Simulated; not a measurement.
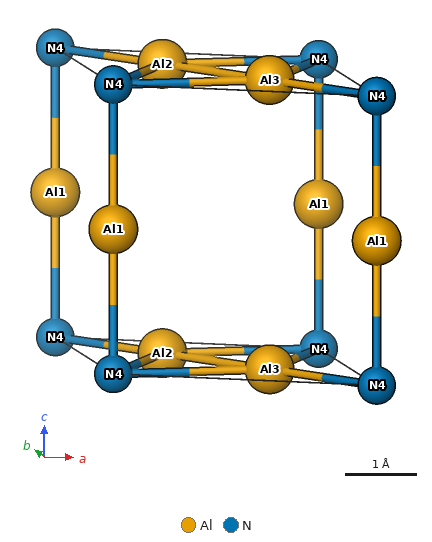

**Figure 1.** The structure as given in the input (ball-and-stick view of the cell of the calculation, seen slightly off an axis; atoms are numbered from 1 in the order of the input).

# Al3N: single-point calculation

The run: single-point calculation of Al3N (4 atoms in the cell). Method and program: DFT PBE, scalar-relativistic, plane waves, PAW, spin-polarised.

The structure was made by swapping elements on the sites of another compound; it need not be a known phase. It belongs to a series of runs on one base structure; here: Li3N type (P6/mmm, No. 191). Figures and captions count atoms from 1; the log counts them from 0 in places.

Log:
```
Engine: dft, x86_64-unknown-linux-gnu
Pseudopotentials: kind: paw
Pseudopotential: Al, paw, valence charge 3, recommended cutoff 420 eV (normal), Al.paw
Pseudopotential: N, paw, valence charge 5, recommended cutoff 420 eV (normal), N.paw
Functional definition: PBE
  parameter kappa = 0.804
  parameter beta = 0.06672455060314922
  exchange = pbe_x(kappa = kappa, mu = beta*pi^2/3)
  correlation = pbe_c(beta = beta)
Crystal: 4 atoms, lattice volume = 54.589 Å³
Basis set: ecut = 420 eV, 1105 PW (Γ), exchange–correlation on 54×54×60 points (8 copies of the dense FFT grid, shifted against one another)
Bands: 12, of which v1, the nominal top of the filled ones, is band 7 counted from 1 (6 counted from 0)
Symmetry: 24 space group operations
Space group: P6/mmm (ITA 191), of the structure as read, at distance tolerance 3.8e-5 Å
Magnetic group: BNS 191.233 (UNI 1463), of the structure as read, at distance tolerance 3.8e-5 Å
k-points: 21 of 144
Non-local potential: Al, projectors of the file, l = 0: 2, l = 1: 2, l = 2: 1
Non-local potential: N, projectors of the file, l = 0: 2, l = 1: 2, l = 2: 1
PAW form: soft (Blöchl's): semilocal exchange-correlation on the pseudo side does not see the compensation charge
PAW one-centre angular grid: Al, 110 points (default); XC on 64 Gauss nodes
PAW one-centre angular grid: N, 110 points (default); XC on 64 Gauss nodes
Initial density: superposition of atomic densities (chi_scale 0.1, normalization cell, long waves kept (reshape's long-wave potential 0.02 eV rms))
Starting moments: Σ|m| = 1 μB on 1 of 4 sites
Initial wavefunctions: pseudopotential atomic-orbital guess
Functional: x = pbe(κ = 0.804, μ = 0.2195149727645171), c = pbe(β = 0.06672455060314922)
SCF iter   1: F=—  HF=-1992.421345 eV  |F-HF|=—  |Δ(HF+E_count)|=         —  Δρ=4.15e-2 (↑1.69e-2 ↓4.15e-2)  dr2=2.43e0  dr2_m=1.83e-1  M=0.486 μB ∫|m|=0.497 μB  β_m=0.30  ethr=3.10e-3  ⟨swp⟩=6.3  Hψ=3381  notcnv=0
preconditioner: auto → none  [metal: Δε(μ)=0.019 eV  Ē_g=9.838 eV  σ=0.100 eV  W_gap=0.10  n_scr=8 (ndim 8)  ℏωp=18.8 eV  f_vac=0.000  D(μ)=2.54/eV (n_scr^D=20)  sad-step TF]
SCF iter   2: F=—  HF=-1992.132459 eV  |F-HF|=—  |Δ(HF+E_count)|=   2.89e-1  Δρ=2.37e-2 (↑1.72e-2 ↓2.37e-2)  dr2=6.44e-1  dr2_m=1.27e-1  M=0.403 μB ∫|m|=0.408 μB  β_m=0.30  ethr=3.10e-3  ⟨swp⟩=2.7  Hψ=1258  notcnv=0  defer=11
SCF iter   3: F=—  HF=-1992.009597 eV  |F-HF|=—  |Δ(HF+E_count)|=   1.23e-1  Δρ=1.55e-2 (↑1.51e-2 ↓1.55e-2)  dr2=8.10e-2  dr2_m=9.76e-2  M=0.321 μB ∫|m|=0.325 μB  β_m=0.30  ethr=3.10e-3  ⟨swp⟩=2.8  Hψ=839  notcnv=0  defer=11
SCF iter   4: F=—  HF=-1992.013157 eV  |F-HF|=—  |Δ(HF+E_count)|=   3.56e-3  Δρ=1.26e-2 (↑1.26e-2 ↓1.15e-2)  dr2=1.43e-2  dr2_m=6.86e-2  M=0.252 μB ∫|m|=0.257 μB  β_m=0.30  ethr=5.78e-4  ⟨swp⟩=1.5  Hψ=808  notcnv=0  defer=10
SCF iter   5: F=—  HF=-1992.026279 eV  |F-HF|=—  |Δ(HF+E_count)|=   1.31e-2  Δρ=9.55e-3 (↑9.55e-3 ↓9.11e-3)  dr2=2.46e-4  dr2_m=4.35e-2  M=0.226 μB ∫|m|=0.228 μB  β_m=0.30  ethr=1.02e-4  ⟨swp⟩=2.1  Hψ=770  notcnv=0  defer=10
SCF iter   6: F=—  HF=-1992.038429 eV  |F-HF|=—  |Δ(HF+E_count)|=   1.21e-2  Δρ=7.63e-3 (↑7.63e-3 ↓7.57e-3)  dr2=7.46e-5  dr2_m=2.89e-2  M=0.196 μB ∫|m|=0.198 μB  β_m=0.30  ethr=1.76e-6  ⟨swp⟩=2.0  Hψ=798  notcnv=0  defer=10
SCF iter   7: F=—  HF=-1992.046331 eV  |F-HF|=—  |Δ(HF+E_count)|=   7.90e-3  Δρ=6.19e-3 (↑6.15e-3 ↓6.19e-3)  dr2=8.14e-6  dr2_m=1.91e-2  M=0.172 μB ∫|m|=0.173 μB  β_m=0.30  ethr=5.33e-7  ⟨swp⟩=2.4  Hψ=861  notcnv=0  defer=10
SCF iter   8: F=—  HF=-1992.051496 eV  |F-HF|=—  |Δ(HF+E_count)|=   5.17e-3  Δρ=5.06e-3 (↑5.06e-3 ↓5.04e-3)  dr2=1.06e-5  dr2_m=1.28e-2  M=0.151 μB ∫|m|=0.151 μB  β_m=0.30  ethr=5.81e-8  ⟨swp⟩=3.2  Hψ=1056  notcnv=0  defer=10
Mixer restart at iter 8: flushing history
spin-set hold released at iteration 8 (site moments contracting): the magnetisation degrees of freedom join the quasi-Newton model from the next iteration; the mixer history was flushed
SCF iter   9: F=—  HF=-1992.054910 eV  |F-HF|=—  |Δ(HF+E_count)|=   3.41e-3  Δρ=4.14e-3 (↑4.14e-3 ↓4.13e-3)  dr2=9.92e-6  dr2_m=8.56e-3  M=0.132 μB ∫|m|=0.133 μB  β_m=0.48  ethr=5.81e-8  ⟨swp⟩=3.4  Hψ=1053  notcnv=0  defer=10
SCF iter  10: F=—  HF=-1992.061425 eV  |F-HF|=—  |Δ(HF+E_count)|=   6.52e-3  Δρ=1.22e-3 (↑1.22e-3 ↓1.20e-3)  dr2=3.49e-6  dr2_m=7.35e-4  M=0.061 μB ∫|m|=0.061 μB  β_m=0.82  ethr=5.81e-8  ⟨swp⟩=3.5  Hψ=1162  notcnv=0  defer=9
SCF iter  11: F=—  HF=-1992.062172 eV  |F-HF|=—  |Δ(HF+E_count)|=   7.47e-4  Δρ=1.77e-4 (↑1.70e-4 ↓1.77e-4)  dr2=1.23e-5  dr2_m=1.37e-5  M=0.021 μB ∫|m|=0.021 μB  β_m=0.91  ethr=2.50e-8  ⟨swp⟩=3.0  Hψ=1088  notcnv=0  defer=9
SCF iter  12: F=—  HF=-1992.062288 eV  |F-HF|=—  |Δ(HF+E_count)|=   1.17e-4  Δρ=1.34e-4 (↑1.34e-4 ↓1.28e-4)  dr2=3.54e-5  dr2_m=3.90e-6  M=0.012 μB ∫|m|=0.012 μB  β_m=0.91  ethr=2.50e-8  ⟨swp⟩=2.8  Hψ=929  notcnv=0  defer=9
SCF iter  13: F=—  HF=-1992.062299 eV  |F-HF|=—  |Δ(HF+E_count)|=   1.12e-5  Δρ=9.79e-5 (↑9.79e-5 ↓8.33e-5)  dr2=1.97e-5  dr2_m=5.69e-7  M=0.004 μB ∫|m|=0.004 μB  β_m=0.71  ethr=2.50e-8  ⟨swp⟩=2.3  Hψ=834  notcnv=0  defer=9
SCF iter  14: F=—  HF=-1992.062297 eV  |F-HF|=—  |Δ(HF+E_count)|=   2.32e-6  Δρ=3.78e-5 (↑3.02e-5 ↓3.78e-5)  dr2=1.88e-6  dr2_m=3.34e-7  M=0.002 μB ∫|m|=0.002 μB  β_m=0.68  ethr=2.50e-8  ⟨swp⟩=2.0  Hψ=792  notcnv=0  defer=9
iter 15 did not close the SCF: its close was put off for a magnetic moment that had not settled (scf_convergence_deferred on its scf_iter line)
SCF iter  15: F=-1992.062298 eV  HF=-1992.062298 eV  |F-HF|=7.79e-8  |Δ(HF+E_count)|=   5.66e-7  Δρ=1.15e-5 (↑1.15e-5 ↓1.15e-5)  dr2=4.72e-8  dr2_m=5.92e-8  M=0.001 μB ∫|m|=0.001 μB  β_m=0.78  ethr=7.14e-10  ⟨swp⟩=4.2  Hψ=2047  notcnv=0
iter 16 did not close the SCF: its close was put off for a magnetic moment that had not settled (scf_convergence_deferred on its scf_iter line)
SCF iter  16: F=-1992.062298 eV  HF=-1992.062298 eV  |F-HF|=8.29e-9  |Δ(HF+E_count)|=   2.14e-7  Δρ=2.83e-6 (↑2.83e-6 ↓2.80e-6)  dr2=5.54e-10  dr2_m=3.79e-9  M=0.000 μB ∫|m|=0.000 μB  β_m=0.89  ethr=3.37e-10  ⟨swp⟩=2.0  Hψ=1719  notcnv=0
iter 17 did not close the SCF: its close was put off for a magnetic moment that had not settled (scf_convergence_deferred on its scf_iter line)
SCF iter  17: F=-1992.062298 eV  HF=-1992.062298 eV  |F-HF|=3.16e-10  |Δ(HF+E_count)|=   1.57e-8  Δρ=5.38e-7 (↑4.97e-7 ↓5.38e-7)  dr2=2.06e-11  dr2_m=1.30e-10  M=0.000 μB ∫|m|=0.000 μB  β_m=0.95  ethr=3.96e-12  ⟨swp⟩=1.0  Hψ=1697  notcnv=0
SCF iter  18: F=-1992.062298 eV  HF=-1992.062298 eV  |F-HF|=5.23e-12  |Δ(HF+E_count)|=  5.36e-10  Δρ=8.48e-8 (↑8.23e-8 ↓8.48e-8)  dr2=3.73e-12  dr2_m=3.11e-12  M=0.000 μB ∫|m|=0.000 μB  ethr=1.00e-12  ⟨swp⟩=1.0  Hψ=1484  notcnv=0
WARN: the starting moments were not kept: the SCF closed with an absolute magnetisation of 4.0e-6 μB, where they sum to 1 μB in size (1 site). That is at most 0.1 of that sum. Measured as dr2_m measures the in/out step, that magnetisation stands 1.5e-12 eV from none, at or under the dr2_threshold of 1.0e-7 eV: it is no larger than a step whose dr2_m would equal this threshold. The system may hold no moment; this SCF shows only that its start led to no more than that. To try another start: raise the starting moments (crystal.atoms[].spin, magnetization.per_species, magnetization.initial_magnetization, or on a non-collinear deck that types none of these the spinor_matrix: blocks that start its atoms; where the total moment is fixed, keep their sum and leave initial_magnetization as it is; typed ones take the place of any that the run laid by itself, positive ones on a crystal's lanthanoids without a Hubbard term where scf.initial_density.shell_occupations: [] is typed) or, if the notice of its spin-set hold's release reads "site moments contracting" or "site moments show no strong build", lengthen the hold (scf.mixing.spin_hold: { on: { confirm: 4 } }). Each may lead to a state that holds a moment. A second SCF, from the converged charge density, with the starting moments and any scf.initial_density.shell_occupations laid on it anew, would have followed, and was not run: the deck does not ask for one (magnetization.retry_lost_moments is false, the default). To let it run, set magnetization.retry_lost_moments: true and run the deck again, where that key's refused combinations let it; where memory then withholds it, that run's warning says so.
SCF 1 converged in 18 iterations: F = -1992.062298 eV  dr2 = 3.73e-12
  greatest PAW one-centre occupation: 0.836 electrons in one spin orbital (limit 2), on the N atom at site 3 (counted from 0), in its partial waves of l = 0
```

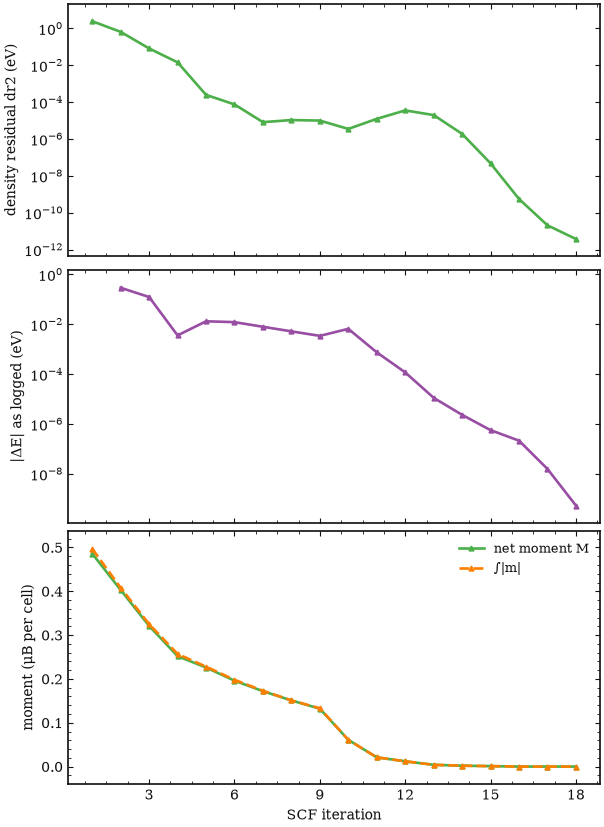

**Figure 2.** Convergence of the self-consistent field: density residual dr2, size of the energy change and magnetic moment against the SCF iteration. The residual falls unevenly and jumps up by a factor of two or more 2 times on the way down. The net moment goes from 0.5 to 0.0 μB per cell, and ∫|m| falls to zero.

```
SCF converged after 18 iterations
Magnetization: 0.0000 μB (7.0000 up, 7.0000 down)
Absolute magnetization: 0.0000 μB (∫|ρ↑−ρ↓|, with the PAW one-centre terms)
Spin contamination: 0.0000 ħ² per cell (⟨S²⟩ above its minimum at these occupations)
Per-site moments (μB) at R_I (Å): [(-2.415812729834952e-7, 0.8508667227843749), (5.34162233457324e-7, 0.9309264482528409), (5.341622334847925e-7, 0.9309264482528409), (1.7202929655682483e-8, 0.8508667227843749)]
Free energy (F): -1992.062298 eV
Harris-Foulkes:  -1992.062298 eV  (|F-HF|=5.23e-12)
Internal energy: -1992.047615 eV  (E = F + TS)
E sigma→0 (E₀):  -1992.054956 eV
Entropy (-TS):   -0.014683 eV (-3.671 meV/atom)
Fermi energy:    8.785487 eV
--- Per-component energies (eV) ---
  E_band       = 29.090691
  E_kinetic    = 203.526739
  E_local      = -291.621527  (includes V_loc(G=0)·N_el)
  E_nonlocal   = 80.353982
  E_hartree    = 116.163633
  E_xc         = -181.066645
  E_vxc        = -165.483615  (∫ρ·V_xc dr)
  E_paw        = -1529.379755  (= ΣΔE_a)
  E_vpaw       = -30.012257  (= ΣTr[D̂ρ^β])
  E_aug_tail   = 0.000079  (compensation charges beyond the density's cutoff)
  E_ewald      = -390.024121
  E_smearing   = -0.014683  (= −TS)
  E_closure    = 0.000000  (closes the sum)
  Σ components = -1992.062298   (vs F -1992.062298, Δ=0.00e0)
--- Forces (eV/Å), atoms counted from 1 ---
  atom   1  Al     0.00000000     0.00000000     0.00000000
  atom   2  Al     0.00000000    -0.00000000     0.00000000
  atom   3  Al    -0.00000000     0.00000000    -0.00000000
  atom   4  N     -0.00000000     0.00000000     0.00000000
  max |Σ_I F_I| component: 3.70e-17 eV/Å
--- Stress (GPa, compression-positive) ---
       36.226314       0.000000      -0.000000
       -0.000000      36.226314      -0.000000
       -0.000000      -0.000000      -9.009824
  P = ⅓ Tr σ = 21.1476 GPa (211.476 kbar)
--- Band table (eV; the first three rows and the last of 42) ---
  k-point 0 ↑: bands = ["-8.6847", "1.7914", "1.8402", "2.7357", "2.7357", "7.0644", "8.0788", "8.0788", "10.2447", "12.5539", "13.9048", "13.9048"]
  k-point 1 ↑: bands = ["-8.5736", "0.1740", "2.8062", "2.8062", "3.1008", "7.1641", "8.3167", "8.3167", "11.2046", "12.6203", "12.6203", "13.0604"]
  k-point 2 ↑: bands = ["-8.4547", "-0.5937", "2.8797", "2.8797", "3.6486", "6.8018", "8.6085", "8.6085", "11.8392", "11.8392", "13.5851", "13.5851"]
  k-point 20 ↓: bands = ["-7.7996", "0.1337", "0.1337", "1.0514", "5.4294", "5.4294", "9.0949", "9.0949", "9.4788", "10.2927", "16.1679", "16.5893"]
--- Löwdin populations: 4 sites ---
  site symbol       q [e]    m [muB]
     0     Al      2.4197    -0.0000
     1     Al      2.7826     0.0000
     2     Al      2.7826     0.0000
     3      N      5.8267    -0.0000
  spilling = 0.013451 (of n_electrons = 14.000000)
```

File populations.tsv:
```
# site	symbol	l	j	q_up	q_dn
# orbitals = lowdin
# n_electrons = 14.000000
# spilling = 0.013451
0	Al	0_3S	-	0.415034	0.415034
0	Al	1_3P	-	0.794838	0.794838
1	Al	0_3S	-	0.422410	0.422410
1	Al	1_3P	-	0.968902	0.968901
2	Al	0_3S	-	0.422410	0.422410
2	Al	1_3P	-	0.968902	0.968901
3	N	0_2S	-	0.862521	0.862521
3	N	1_2P	-	2.050830	2.050830
```

This output came from the following input.

Input:
```yaml
crystal:
  lattice:
    - [3.908877349, 0.0, 0.0]
    - [-1.9544386745, 3.3851870846, 0.0]
    - [0.0, 0.0, 4.1254144135]
  atoms:
    - { symbol: Al, position: [0.0, 0.0, 0.5] }
    - { symbol: Al, position: [0.3333333333, 0.6666666667, 0.0] }
    - { symbol: Al, position: [0.6666666667, 0.3333333333, 0.0] }
    - { symbol: "N", position: [0.0, 0.0, 0.0], spin: 1.0 }
basis:
  ecutwfc: 420
kpoints:
  mp_grid: { grid: [6, 6, 4] }
hamiltonian:
  xc: pbe
scf:
  occupations: { method: gaussian, width: 0.1 }
  lower_state_search: "off"
output:
  forces: true
  stress: true
  eigenvalues: true
  populations: true
magnetization:
  spin_polarized: true
```

Command:
```bash
dft run input.yaml --threads 1 --pin off --max-ram 2560MiB --backend cpu --events-out ev --progress --plain --runs-dir out
```

Key numbers:

| quantity | value |
| --- | --- |
| outcome | converged |
| space group (tolerance 0.01 Å) | P6/mmm (191) |
| electrons treated | 14 |
| free energy | −1992.0623 eV |
| Fermi energy | 8.785 eV |
| gap on the k-point mesh | none (metallic) |
| net moment of the cell | 0.00 μB |
| integrated absolute moment | 0.00 μB |
| pressure | 21.15 GPa |
| largest force (length of the vector) | under 0.001 eV/Å |
| hardware | 1 thread of Intel Xeon (Granite Rapids), 192 GiB of memory available, shared host |
| wall time | 1.9 s |
| peak memory | 0.33 GiB |

Warnings of the run: starting moments were lost or changed.
